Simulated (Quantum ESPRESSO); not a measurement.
# Run report: GaN, single-point calculation

GaN (2 atoms in the cell), computed with Kohn-Sham DFT of a periodic cell, PBE, SSSP 1.3 efficiency PBE, no spin polarisation (Quantum ESPRESSO 7.5).

The structure was built on a prototype by a generator; it need not be a known phase.

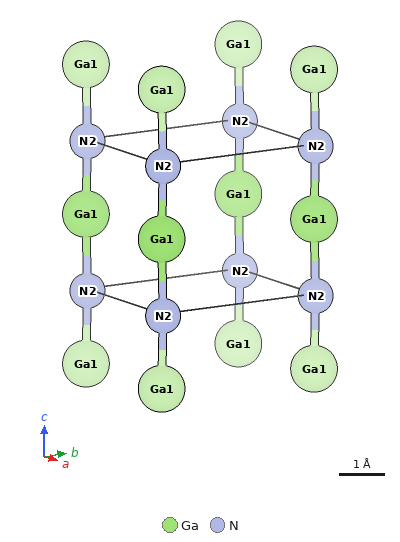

**Figure 1.** The structure (ball-and-stick view of the cell of the calculation, seen slightly off an axis; neighbours outside the cell are drawn fainter; atoms are numbered from 1 in the order of the input). An atom can appear more than once, as a periodic image.

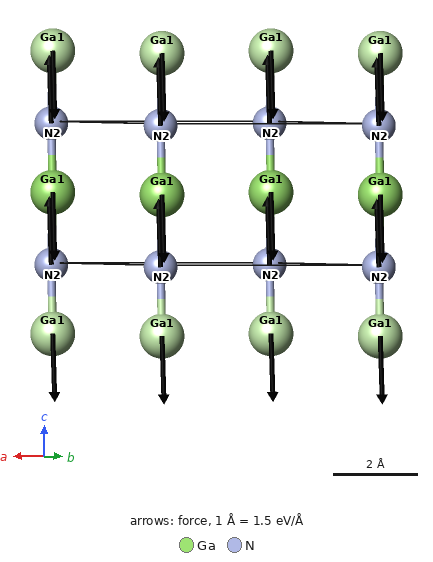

**Figure 2.** Forces on the atoms as black arrows (ball-and-stick view of the cell of the calculation, seen at an oblique angle; neighbours outside the cell are drawn fainter; atoms are numbered from 1 in the order of the input). The largest act on Ga1 (2.47 eV/Å); N2 (2.47 eV/Å). The geometry is not a stationary point of this energy.

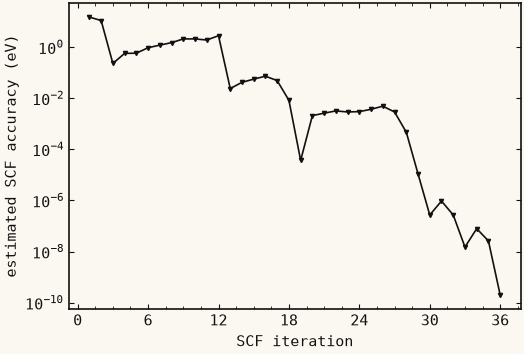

**Figure 3.** Convergence of the self-consistent field: estimated SCF accuracy against the iteration. The field takes 36 iterations in all.

The input and output of the run follow.

The input:
```
&CONTROL
  calculation = 'scf'
  prefix = 'pwscf'
  outdir = './tmp'
  pseudo_dir = './pseudo'
  tprnfor = .true.
  tstress = .true.
  disk_io = 'nowf'
/
&SYSTEM
  ibrav = 0
  nat = 2
  ntyp = 2
  ecutwfc = 70
  ecutrho = 560
  nbnd = 15
  occupations = 'smearing'
  smearing = 'fd'
  degauss = 0.00367493
/
&ELECTRONS
  conv_thr = 4d-10
  electron_maxstep = 120
  mixing_beta = 0.5
/
ATOMIC_SPECIES
Ga    69.7230 Ga.pbe-dn-kjpaw_psl.1.0.0.UPF
N     14.0070 N.pbe-n-radius_5.UPF
CELL_PARAMETERS angstrom
   5.2303800000    0.0000000000    0.0000000000
  -2.6151900000    4.5296400000    0.0000000000
   0.0000000000    0.0000000000    3.3901000000
ATOMIC_POSITIONS crystal
Ga    -0.0055300000   -0.0001370000    0.4984210000
N      0.0036180000    0.0052180000   -0.0134500000
K_POINTS automatic
6 6 8 0 0 0
```

Run as:
```bash
OMP_NUM_THREADS=1 pw.x -in pw.in > pw.out
```

What the program printed:
```
This program is part of the open-source Quantum ESPRESSO suite
     for quantum simulation of materials; please cite
         "P. Giannozzi et al., J. Phys.:Condens. Matter 21 395502 (2009);
         "P. Giannozzi et al., J. Phys.:Condens. Matter 29 465901 (2017);
         "P. Giannozzi et al., J. Chem. Phys. 152 154105 (2020);
          URL
     in publications or presentations arising from this work. More details at

     file Ga.pbe-dn-kjpaw_psl.1.0.0.UPF: wavefunction(s)  4S renormalized

     G-vector sticks info
     --------------------
     sticks:   dense  smooth     PW     G-vecs:    dense   smooth      PW
     Sum        3793    1891    547               121453    42941    6685

     Using Slab Decomposition

     bravais-lattice index     =            0
     lattice parameter (alat)  =       9.8840  a.u.
     unit-cell volume          =     542.0084 (a.u.)^3
     number of atoms/cell      =            2
     number of atomic types    =            2
     number of electrons       =        18.00
     number of Kohn-Sham states=           15
     kinetic-energy cutoff     =      70.0000  Ry
     charge density cutoff     =     560.0000  Ry
     scf convergence threshold =      4.0E-10
     mixing beta               =       0.5000
     number of iterations used =            8  plain     mixing
     Exchange-correlation= PBE
                           (   1   4   3   4   0   0   0)

     celldm(1)=   9.883986  celldm(2)=   0.000000  celldm(3)=   0.000000
     celldm(4)=   0.000000  celldm(5)=   0.000000  celldm(6)=   0.000000

     crystal axes: (cart. coord. in units of alat)
               a(1) = (   1.000000   0.000000   0.000000 )
               a(2) = (  -0.500000   0.866025   0.000000 )
               a(3) = (   0.000000   0.000000   0.648156 )

     reciprocal axes: (cart. coord. in units 2 pi/alat)
               b(1) = (  1.000000  0.577351 -0.000000 )
               b(2) = (  0.000000  1.154701  0.000000 )
               b(3) = (  0.000000 -0.000000  1.542839 )

     PseudoPot. # 1 for Ga read from file:
     Ga.pbe-dn-kjpaw_psl.1.0.0.UPF
     Pseudo is Projector augmented-wave + core cor, Zval = 13.0
     Generated using "atomic" code by A. Dal Corso  v.5.1
     Shape of augmentation charge: PSQ
     Using radial grid of 1205 points,  6 beta functions with:
                l(1) =   0
                l(2) =   0
                l(3) =   1
                l(4) =   1
                l(5) =   2
                l(6) =   2
     Q(r) pseudized with 0 coefficients

     PseudoPot. # 2 for N  read from file:
     N.pbe-n-radius_5.UPF
     Pseudo is Ultrasoft + core correction, Zval =  5.0
     Generated using "atomic" code by A. Dal Corso  v.5.1
     Using radial grid of 1085 points,  4 beta functions with:
                l(1) =   0
                l(2) =   0
                l(3) =   1
                l(4) =   1
     Q(r) pseudized with 0 coefficients

     atomic species   valence    mass     pseudopotential
     Ga               13.00    69.72300     Ga( 1.00)
     N                 5.00    14.00700     N ( 1.00)

     No symmetry found

   Cartesian axes

     site n.     atom                  positions (alat units)
         1        Ga     tau(   1) = (  -0.0054615  -0.0001186   0.3230544  )
         2        N      tau(   2) = (   0.0010090   0.0045189  -0.0087177  )

     number of k points=   148  Fermi-Dirac smearing, width (Ry)=  0.0037

     Number of k-points >= 100: set verbosity='high' to print them.

     Dense  grid:   121453 G-vectors     FFT dimensions: (  75,  75,  50)

     Smooth grid:    42941 G-vectors     FFT dimensions: (  54,  54,  36)

     Initial potential from superposition of free atoms

     starting charge      17.9970, renormalised to      18.0000
     Starting wfcs are   13 randomized atomic wfcs +    2 random wfcs

     Self-consistent Calculation

     iteration #  1     ecut=    70.00 Ry     beta= 0.50
     Davidson diagonalization with overlap
     ethr =  1.00E-02,  avg # of iterations =  6.9

     total energy              =    -297.46186586 Ry
     estimated scf accuracy    <       1.10684615 Ry

     iteration #  2     ecut=    70.00 Ry     beta= 0.50
     Davidson diagonalization with overlap
     ethr =  6.15E-03,  avg # of iterations =  2.6

     total energy              =    -297.75387679 Ry
     estimated scf accuracy    <       0.83163175 Ry

     iteration #  3     ecut=    70.00 Ry     beta= 0.50
     Davidson diagonalization with overlap
     ethr =  4.62E-03,  avg # of iterations =  1.7

     total energy              =    -297.92442134 Ry
     estimated scf accuracy    <       0.01669957 Ry

     iteration #  4     ecut=    70.00 Ry     beta= 0.50
     Davidson diagonalization with overlap
     c_bands:  1 eigenvalues not converged
     c_bands:  1 eigenvalues not converged
     c_bands:  1 eigenvalues not converged
     c_bands:  1 eigenvalues not converged
     ethr =  9.28E-05,  avg # of iterations = 11.9

     total energy              =    -297.98312729 Ry
     estimated scf accuracy    <       0.04200562 Ry

     iteration #  5     ecut=    70.00 Ry     beta= 0.50
     Davidson diagonalization with overlap
     ethr =  9.28E-05,  avg # of iterations =  1.0

     total energy              =    -297.98158189 Ry
     estimated scf accuracy    <       0.04243018 Ry

     iteration #  6     ecut=    70.00 Ry     beta= 0.50
     Davidson diagonalization with overlap
     ethr =  9.28E-05,  avg # of iterations =  1.1

     total energy              =    -297.98301877 Ry
     estimated scf accuracy    <       0.06987709 Ry

     iteration #  7     ecut=    70.00 Ry     beta= 0.50
     Davidson diagonalization with overlap
     ethr =  9.28E-05,  avg # of iterations =  1.0

     total energy              =    -297.98429487 Ry
     estimated scf accuracy    <       0.08889198 Ry

     iteration #  8     ecut=    70.00 Ry     beta= 0.50
     Davidson diagonalization with overlap
     ethr =  9.28E-05,  avg # of iterations =  1.1

     total energy              =    -297.98634294 Ry
     estimated scf accuracy    <       0.11329778 Ry

     iteration #  9     ecut=    70.00 Ry     beta= 0.50
     Davidson diagonalization with overlap
     ethr =  9.28E-05,  avg # of iterations =  1.0

     total energy              =    -297.98632492 Ry
     estimated scf accuracy    <       0.15787873 Ry

     iteration # 10     ecut=    70.00 Ry     beta= 0.50
     Davidson diagonalization with overlap
     ethr =  9.28E-05,  avg # of iterations =  1.0

     total energy              =    -297.98557041 Ry
     estimated scf accuracy    <       0.15449852 Ry

     iteration # 11     ecut=    70.00 Ry     beta= 0.50
     Davidson diagonalization with overlap
     ethr =  9.28E-05,  avg # of iterations =  1.0

     total energy              =    -297.98853641 Ry
     estimated scf accuracy    <       0.13810708 Ry

     iteration # 12     ecut=    70.00 Ry     beta= 0.50
     Davidson diagonalization with overlap
     ethr =  9.28E-05,  avg # of iterations =  1.0

     total energy              =    -297.97593764 Ry
     estimated scf accuracy    <       0.20426785 Ry

     iteration # 13     ecut=    70.00 Ry     beta= 0.50
     Davidson diagonalization with overlap
     ethr =  9.28E-05,  avg # of iterations =  2.0

     total energy              =    -297.97951121 Ry
     estimated scf accuracy    <       0.00176525 Ry

     iteration # 14     ecut=    70.00 Ry     beta= 0.50
     Davidson diagonalization with overlap
     ethr =  9.81E-06,  avg # of iterations =  3.3

     total energy              =    -297.97973024 Ry
     estimated scf accuracy    <       0.00305230 Ry

     iteration # 15     ecut=    70.00 Ry     beta= 0.50
     Davidson diagonalization with overlap
     ethr =  9.81E-06,  avg # of iterations =  1.0

     total energy              =    -297.97986885 Ry
     estimated scf accuracy    <       0.00409099 Ry

     iteration # 16     ecut=    70.00 Ry     beta= 0.50
     Davidson diagonalization with overlap
     ethr =  9.81E-06,  avg # of iterations =  1.0

     total energy              =    -297.97974859 Ry
     estimated scf accuracy    <       0.00535958 Ry

     iteration # 17     ecut=    70.00 Ry     beta= 0.50
     Davidson diagonalization with overlap
     ethr =  9.81E-06,  avg # of iterations =  1.0

     total energy              =    -297.97952285 Ry
     estimated scf accuracy    <       0.00362142 Ry

     iteration # 18     ecut=    70.00 Ry     beta= 0.50
     Davidson diagonalization with overlap
     ethr =  9.81E-06,  avg # of iterations =  1.0

     total energy              =    -297.97953285 Ry
     estimated scf accuracy    <       0.00060978 Ry

     iteration # 19     ecut=    70.00 Ry     beta= 0.50
     Davidson diagonalization with overlap
     ethr =  3.39E-06,  avg # of iterations =  2.7

     total energy              =    -297.97963047 Ry
     estimated scf accuracy    <       0.00000269 Ry

     iteration # 20     ecut=    70.00 Ry     beta= 0.50
     Davidson diagonalization with overlap
     c_bands:  2 eigenvalues not converged
     c_bands:  5 eigenvalues not converged
     c_bands:  1 eigenvalues not converged
     c_bands:  1 eigenvalues not converged
     c_bands:  4 eigenvalues not converged
     c_bands:  3 eigenvalues not converged
     c_bands:  5 eigenvalues not converged
     c_bands:  5 eigenvalues not converged
     c_bands:  1 eigenvalues not converged
     c_bands:  1 eigenvalues not converged
     c_bands:  4 eigenvalues not converged
     c_bands:  1 eigenvalues not converged
     c_bands:  1 eigenvalues not converged
     c_bands:  1 eigenvalues not converged
     c_bands:  2 eigenvalues not converged
     c_bands:  1 eigenvalues not converged
     c_bands:  3 eigenvalues not converged
     c_bands:  2 eigenvalues not converged
     c_bands:  1 eigenvalues not converged
     c_bands:  2 eigenvalues not converged
     c_bands:  3 eigenvalues not converged
     c_bands:  1 eigenvalues not converged
     ethr =  1.50E-08,  avg # of iterations = 20.2

     total energy              =    -297.97976159 Ry
     estimated scf accuracy    <       0.00015306 Ry

     iteration # 21     ecut=    70.00 Ry     beta= 0.50
     Davidson diagonalization with overlap
     ethr =  1.50E-08,  avg # of iterations =  2.6

     total energy              =    -297.97976898 Ry
     estimated scf accuracy    <       0.00019170 Ry

     iteration # 22     ecut=    70.00 Ry     beta= 0.50
     Davidson diagonalization with overlap
     ethr =  1.50E-08,  avg # of iterations =  3.3

     total energy              =    -297.97976306 Ry
     estimated scf accuracy    <       0.00023508 Ry

     iteration # 23     ecut=    70.00 Ry     beta= 0.50
     Davidson diagonalization with overlap
     ethr =  1.50E-08,  avg # of iterations =  1.0

     total energy              =    -297.97976589 Ry
     estimated scf accuracy    <       0.00021207 Ry

     iteration # 24     ecut=    70.00 Ry     beta= 0.50
     Davidson diagonalization with overlap
     ethr =  1.50E-08,  avg # of iterations =  1.1

     total energy              =    -297.97977543 Ry
     estimated scf accuracy    <       0.00022354 Ry

     iteration # 25     ecut=    70.00 Ry     beta= 0.50
     Davidson diagonalization with overlap
     ethr =  1.50E-08,  avg # of iterations =  2.7

     total energy              =    -297.97979001 Ry
     estimated scf accuracy    <       0.00026856 Ry

     iteration # 26     ecut=    70.00 Ry     beta= 0.50
     Davidson diagonalization with overlap
     ethr =  1.50E-08,  avg # of iterations =  5.1

     total energy              =    -297.97975487 Ry
     estimated scf accuracy    <       0.00036130 Ry

     iteration # 27     ecut=    70.00 Ry     beta= 0.50
     Davidson diagonalization with overlap
     ethr =  1.50E-08,  avg # of iterations =  4.9

     total energy              =    -297.97971385 Ry
     estimated scf accuracy    <       0.00021377 Ry

     iteration # 28     ecut=    70.00 Ry     beta= 0.50
     Davidson diagonalization with overlap
     ethr =  1.50E-08,  avg # of iterations =  7.9

     total energy              =    -297.97971405 Ry
     estimated scf accuracy    <       0.00003460 Ry

     iteration # 29     ecut=    70.00 Ry     beta= 0.50
     Davidson diagonalization with overlap
     ethr =  1.50E-08,  avg # of iterations =  6.4

     total energy              =    -297.97971736 Ry
     estimated scf accuracy    <       0.00000084 Ry

     iteration # 30     ecut=    70.00 Ry     beta= 0.50
     Davidson diagonalization with overlap
     ethr =  4.69E-09,  avg # of iterations =  4.2

     total energy              =    -297.97971761 Ry
     estimated scf accuracy    <       0.00000002 Ry

     iteration # 31     ecut=    70.00 Ry     beta= 0.50
     Davidson diagonalization with overlap
     ethr =  1.35E-10,  avg # of iterations =  8.6

     total energy              =    -297.97971768 Ry
     estimated scf accuracy    <       0.00000007 Ry

     iteration # 32     ecut=    70.00 Ry     beta= 0.50
     Davidson diagonalization with overlap
     ethr =  1.35E-10,  avg # of iterations =  1.1

     total energy              =    -297.97971768 Ry
     estimated scf accuracy    <       0.00000002 Ry

     iteration # 33     ecut=    70.00 Ry     beta= 0.50
     Davidson diagonalization with overlap
     ethr =  9.00E-11,  avg # of iterations =  2.5

     total energy              =    -297.97971768 Ry
     estimated scf accuracy    <          1.1E-09 Ry

     iteration # 34     ecut=    70.00 Ry     beta= 0.50
     Davidson diagonalization with overlap
     ethr =  6.05E-12,  avg # of iterations =  9.2

     total energy              =    -297.97971768 Ry
     estimated scf accuracy    <          5.8E-09 Ry

     iteration # 35     ecut=    70.00 Ry     beta= 0.50
     Davidson diagonalization with overlap
     ethr =  6.05E-12,  avg # of iterations =  1.2

     total energy              =    -297.97971768 Ry
     estimated scf accuracy    <          1.9E-09 Ry

     iteration # 36     ecut=    70.00 Ry     beta= 0.50
     Davidson diagonalization with overlap
     ethr =  6.05E-12,  avg # of iterations =  3.9

     End of self-consistent calculation

     Number of k-points >= 100: set verbosity='high' to print the bands.

     the Fermi energy is    -0.3499 ev

!    total energy              =    -297.97971768 Ry
     estimated scf accuracy    <          1.5E-11 Ry
     smearing contrib. (-TS)   =      -0.00000003 Ry
     internal energy E=F+TS    =    -297.97971766 Ry

     The total energy is F=E-TS. E is the sum of the following terms:
     one-electron contribution =    -204.16058212 Ry
     hartree contribution      =     114.14029663 Ry
     xc contribution           =     -43.63925654 Ry
     ewald contribution        =     -52.47542136 Ry
     one-center paw contrib.   =    -111.84475428 Ry

     convergence has been achieved in  36 iterations

     Forces acting on atoms (cartesian axes, Ry/au):

     atom    1 type  1   force =    -0.00293465   -0.00210419   -0.09583358
     atom    2 type  2   force =     0.00293465    0.00210419    0.09583358

     Total force =     0.135625     Total SCF correction =     0.000002

     Computing stress (Cartesian axis) and pressure

          total   stress  (Ry/bohr**3)                   (kbar)     P=        2.43
  -0.00000670   0.00000022   0.00001136           -0.99        0.03        1.67
   0.00000022  -0.00000686   0.00000814            0.03       -1.01        1.20
   0.00001136   0.00000814   0.00006314            1.67        1.20        9.29

=------------------------------------------------------------------------------=
   JOB DONE.
=------------------------------------------------------------------------------=
```

Summary:

```tsv
quantity	value
outcome	converged
space group (tolerance 0.01 Å)	Cm (8)
electrons treated	18
free energy	−4054.2206 eV
gap on the k-point mesh	1.18 eV
pressure	0.24 GPa
largest force (length of the vector)	2.466 eV/Å
hardware	1 thread of Arm Neoverse V1, 112 GiB of memory available, shared host
wall time	15 min
peak memory	0.63 GiB
```
